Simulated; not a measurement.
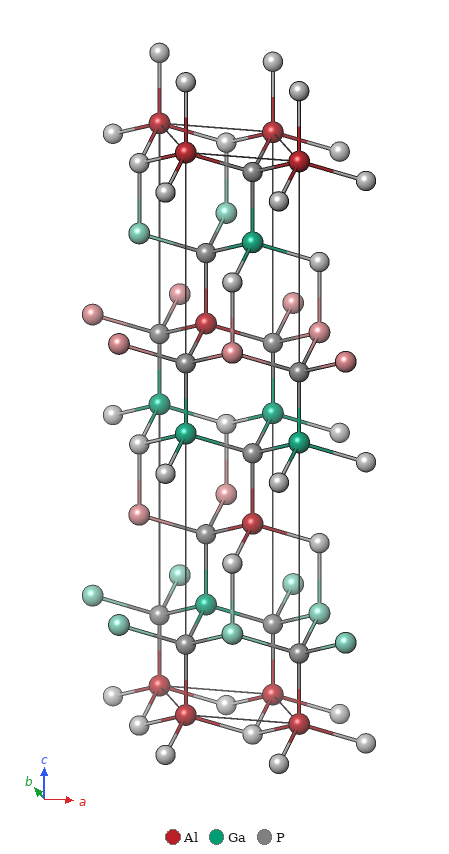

A ball-and-stick rendering, viewed slightly off an axis. One conventional unit cell is framed, with atoms on its boundary repeated. Atoms of adjacent cells appear where they bond to atoms in the box, in fainter colours.

AlGaP2, space group R3m (No. 160), a = 3.865 Å, b = 3.865 Å, c = 18.934 Å, α = 90.00°, β = 90.00°, γ = 120.00°. Provenance: a structure type filled with these elements by a generator (whether the compound takes this form wasn't checked). Earlier steps of the study may have refined or changed the cell and positions. It was the input of a calculation with the program.

This one geometry was computed with an electronic-structure code (DFT, plane waves, PAW) at five levels of theory: PBE with spin-orbit coupling, PBE0, r2SCAN, PBE and HSE06. It was relaxed beforehand with r2SCAN.

### Which level gives the highest pressure at this volume, and what does that say about its equilibrium volume?

Highest: PBE with spin-orbit coupling (1.9 GPa) and PBE (1.9 GPa), which points to the largest equilibrium volume. Lowest, with the smallest volume: PBE0 (0.1 GPa), r2SCAN (0.0 GPa) and HSE06 (0.3 GPa). Levels within 0.5 GPa of each other can't be told apart.

### How does the band gap change with the level of theory?

PBE with spin-orbit coupling: a gap of 1.56 eV, indirect; PBE: a gap of 1.59 eV, indirect; r2SCAN: a gap of 1.88 eV, indirect; HSE06: a gap of 2.26 eV, indirect; PBE0: a gap of 2.92 eV, indirect.

### Collect the results in a table.

| level | cutoff (eV) | k-mesh of the run's cell | gap (eV) | pressure (GPa) |
| --- | --- | --- | --- | --- |
| PBE with spin-orbit coupling | 420 | 8×8×8 | 1.56 | 1.9 |
| PBE0 | 420 | 6×6×6 | 2.92 | 0.1 |
| r2SCAN | 500 | 8×8×8 | 1.88 | 0.0 |
| PBE | 420 | 8×8×8 | 1.59 | 1.9 |
| HSE06 | 420 | 6×6×6 | 2.26 | 0.3 |

Gaps are taken on the k-mesh or band path of each run.

Cost: 5 timed runs behind this (inputs of 4 atoms) needed 17 s to 8.6 min of wall time each (median 74 s), on 2 threads of Arm Neoverse N1. For example: PBE band structure, 17 s; r2SCAN single point, 31 s; PBE0 single point, 8.5 min; HSE06 single point, 8.6 min. Launch command: `dft run input.yaml --threads 2 --pin off --max-ram 2211MiB --backend cpu --events-out ev --progress --plain --runs-dir out`. This isn't a like-for-like benchmark. The hosts were shared, so the times are rough. The program was a development build.
